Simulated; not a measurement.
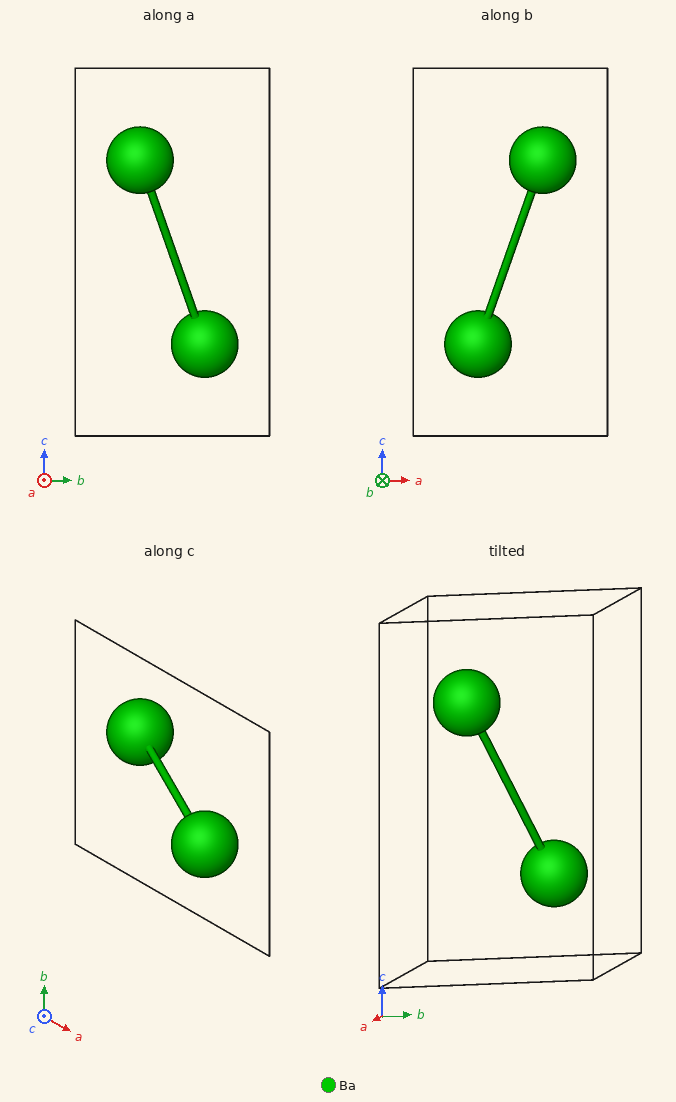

The crystal in a ball-and-stick representation, seen along the a axis, along the b axis, along the c axis and slightly off an axis. Atoms at the boundary of the conventional unit cell (the box) are drawn once for each face, edge or corner they touch.

Lattice parameters: a = 4.3767 Å, b = 4.3767 Å, c = 7.1802 Å, α = 90.000°, β = 90.000°, γ = 120.000°.

Q: Express the structure as a CIF with its space group and independent sites.

A:
```cif
data_structure
_symmetry_space_group_name_H-M 'P 63/m m c'
_symmetry_Int_Tables_number 194
_cell_length_a 4.3767
_cell_length_b 4.3767
_cell_length_c 7.1802
_cell_angle_alpha 90.000
_cell_angle_beta 90.000
_cell_angle_gamma 120.000
_cell_volume 119.11
loop_
_atom_site_label
_atom_site_type_symbol
_atom_site_symmetry_multiplicity
_atom_site_Wyckoff_symbol
_atom_site_fract_x
_atom_site_fract_y
_atom_site_fract_z
_atom_site_occupancy
Ba1 Ba 2 c 0.3333 0.6667 0.2500 1
```

The starting point was a structure type filled with this element by a generator (whether the element takes this form wasn't checked). Earlier steps of the study may have refined or changed the cell and positions. It was the input of a calculation with the program.

Cost: the revPBE equation of state behind this (2 atoms in its input) needed 1.8 s (wall time) on 2 threads (processor not recorded). The program was a development build.
